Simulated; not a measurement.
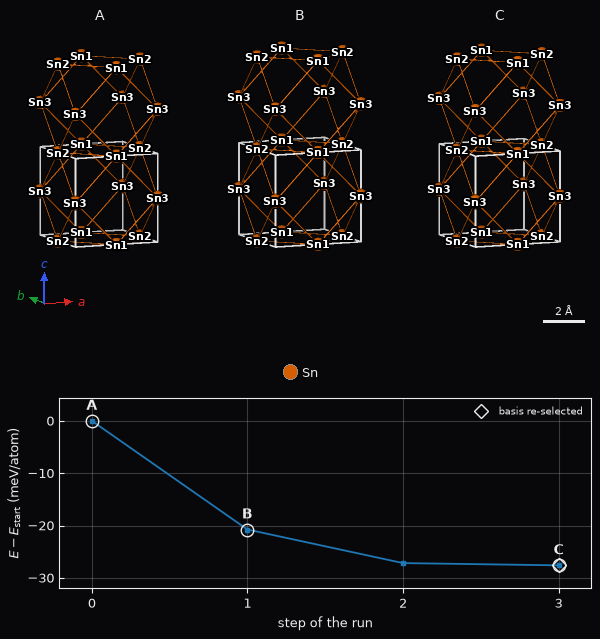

Frames of a relaxation of crystalline Sn (a generated structure, set up in Pm-3m) (coarse preliminary run), marked on the history of the run. Style: ball-and-stick. Shown: the cell of the calculation, repeated 1 × 1 × 2 with one cell outlined, slightly off an axis.

Theory: DFT PBE, scalar-relativistic, plane waves, PAW.

Input
```yaml
crystal:
  lattice:
    - [4.43392653, 0.0, 0.0]
    - [0.0, 4.43392653, 0.0]
    - [0.0, 0.0, 4.43392653]
  atoms:
    - { symbol: Sn, position: [0.5, 0.0, 0.0] }
    - { symbol: Sn, position: [0.0, 0.5, 0.0] }
    - { symbol: Sn, position: [0.0, 0.0, 0.5] }
basis:
  ecutwfc: 420
kpoints:
  mp_grid: { grid: [4, 4, 4] }
hamiltonian:
  xc: pbe
scf:
  occupations: { method: gaussian, width: 0.1 }
  lower_state_search: "off"
output:
  forces: true
  stress: true
  eigenvalues: true
relax:
  adjacent_minimum: "off"
  f_tol: 0.04
  max_steps: 70
  cell: { stress_tol: 0.4 }
```

Command:
```bash
dft run input.yaml --threads 1 --pin off --max-ram 2048MiB --backend cpu --events-out ev --progress --plain --runs-dir out
```

> What happens along the run?

The atoms keep their places relative to the cell (all moves are under 0.005 Å). The drawn cell changes as follows: a = b = c 4.434 → 4.558 Å (+2.8 %); the volume changes by +8.6 %. Among the contacts that change: Sn1–Sn2 3.135 → 3.223 Å. The space group stays Pm-3m (No. 221). Over 2 accepted moves (3 points after the start) the energy falls by 27.6 meV per atom. All forces vanish by symmetry, so only the cell relaxes. Pressure: 4.09 GPa at the start and −0.23 GPa at the end. The SCF was repeated once at an unchanged geometry on a basis and grid sized afresh for the cell, which shifted the energy by 0.4 meV per atom at most. Energy changes below include the shifts from bases selected anew. From step 0 to 1: volume +12.4 %, energy −20.8 meV per atom. From step 1 to 3: volume −3.3 %, energy −6.9 meV per atom.

```
step  E − E(0), meV/atom  pressure, GPa  volume, Å³/atom                      note
   0                0.00           4.09           29.057                          
   1              -20.76          -1.57           32.653                          
   2              -27.18          -0.23           31.568                          
   3              -27.61          -0.23           31.568  same geometry, new basis
```

Timing: the PBE cell relaxation behind this (3 atoms in its input) took 2.2 s of wall time on one thread of AMD EPYC 9R45 (Zen 5), with a peak memory of 0.4 GiB. The host was shared, so the time is rough. The program was a development build.
